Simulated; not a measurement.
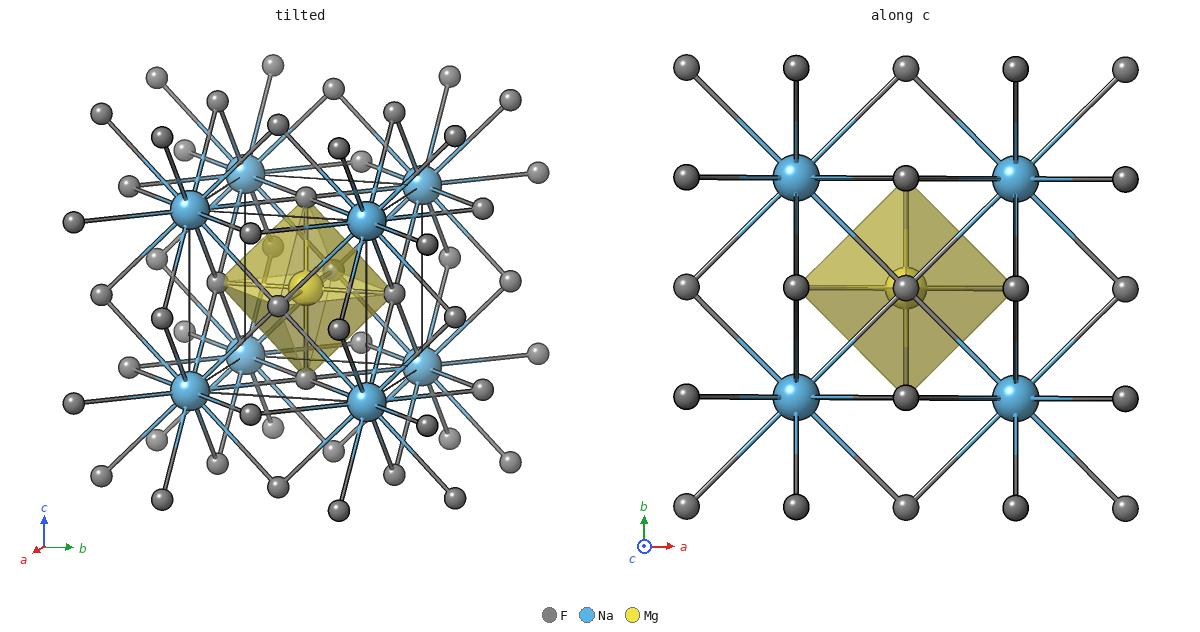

Shown here is a polyhedral view of the crystal, taken slightly off an axis and along the c axis. Thin lines show the unit cell, with boundary atoms drawn in all their periodic places. A few atoms beyond the faces are included.

NaMgF3, a = 3.887 Å, b = 3.887 Å, c = 3.887 Å, α = 90.00°, β = 90.00°, γ = 90.29°. Strictly the space group is Cmmm (No. 65, within 0.01 Å). It is a distorted form of a primitive cubic structure, space group Pm-3m (No. 221) within 0.25 Å: cubic perovskite. Starting structure: a structure type filled with these elements by a generator (whether the compound takes this form wasn't checked). The cell was then strained or its atoms displaced on purpose. A calculation with the program used it as input.

This one geometry was computed with an electronic-structure code (DFT, plane waves, PAW) at three levels of theory: HSE06, PBE and r2SCAN. It was relaxed with r2SCAN and then strained.

Question: Which level gives the highest pressure at this volume, and what does that say about its equilibrium volume?

Answer: Highest: PBE (4.0 GPa), which points to the largest equilibrium volume. Lowest, with the smallest volume: r2SCAN (0.0 GPa). Levels within 0.5 GPa of each other can't be told apart.

Question: How does the band gap change with the level of theory?

Answer: PBE: a gap of 6.17 eV, indirect; r2SCAN: a gap of 7.07 eV, indirect; HSE06: a gap of 8.35 eV, indirect.

Question: Collect the results in a table.

Answer:
| level | cutoff (eV) | k-mesh of the run's cell | gap (eV) | pressure (GPa) |
| --- | --- | --- | --- | --- |
| HSE06 | 420 | 4×4×4 | 8.35 | 1.2 |
| PBE | 420 | 6×6×6 | 6.17 | 4.0 |
| r2SCAN | 500 | 6×6×6 | 7.07 | 0.0 |

Gaps are taken on the k-mesh, the band path or extra points of each run.

Wall times with 5 atoms in the input: PBE single point, 2 s; r2SCAN single point, 5 s; HSE06 single point, 24 s. They ran on 2 threads (processor not recorded). This isn't a like-for-like benchmark. The program was a development build.
